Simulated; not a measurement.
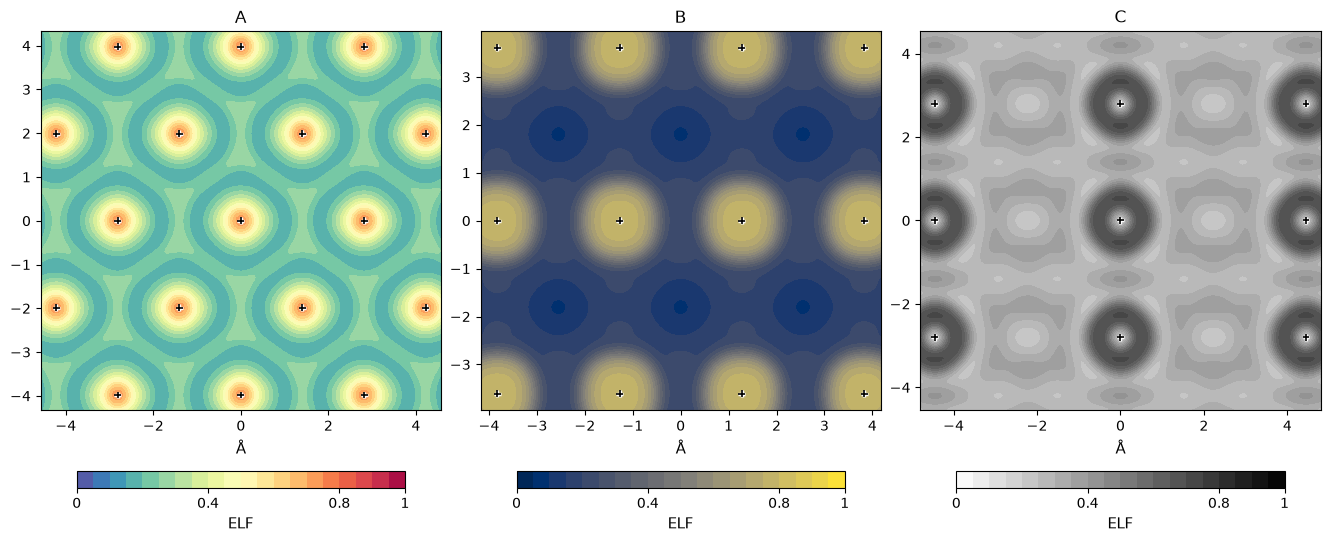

The electron localisation function of 3 systems, each on a plane through atoms (crosses mark nuclei in the plane).

The calculation used an electronic-structure code, DFT, revPBE, plane waves (420 eV) with PAW, scalar-relativistic.

System 1: Os, the (100) plane of the conventional cell. Space group P6/mmm; set up as Os, omega (AlB2-type); a generated structure, not necessarily the stable one; changed on purpose from its base cell (volume × 1.08); computed pressure about −23 GPa in this cell; computed without spin polarisation.

```
Os
1.0
     4.44677    0.00000    0.00000
    -2.22339    3.85102    0.00000
     0.00000    0.00000    2.79976
Os
3
Direct
  0.00000 0.00000 0.00000
  0.33333 0.66667 0.50000
  0.66667 0.33333 0.50000
```

System 2: Rh, the (110) plane of the conventional cell. Space group Pm-3m; set up as Rh, simple cubic; a generated structure, not necessarily the stable one; a base cell at its own volume; computed without spin polarisation.

```xyz
1
Lattice="2.5509 0.0000 0.0000 0.0000 2.5509 0.0000 0.0000 0.0000 2.5509" Properties=species:S:1:pos:R:3 pbc="T T T"
Rh    0.0000    0.0000    0.0000
```

System 3: Ni, the (011̄) plane of the conventional cell. Space group Im-3m; set up as Ni, bcc; a generated structure, not necessarily the stable one; computed without spin polarisation.

### Which map belongs to which system?

Panel A is system 3, Ni: the plane holds Ni. Ni–Ni (2.44 Å): the ELF is about 0.25 at the midpoint; no shared electron pair shows on this line. Panel B is system 2, Rh: the plane holds Rh. Rh–Rh (2.55 Å): the ELF is about 0.25 at the midpoint (no localised pair shows between them). Panel C is system 1, Os: the plane holds Os. Os–Os (2.80 Å): the ELF is about 0.40 at the midpoint.

Cost: 3 timed runs behind this needed 1 to 3.6 s of wall time each, on 2 threads (processor not recorded). The program was a development build.
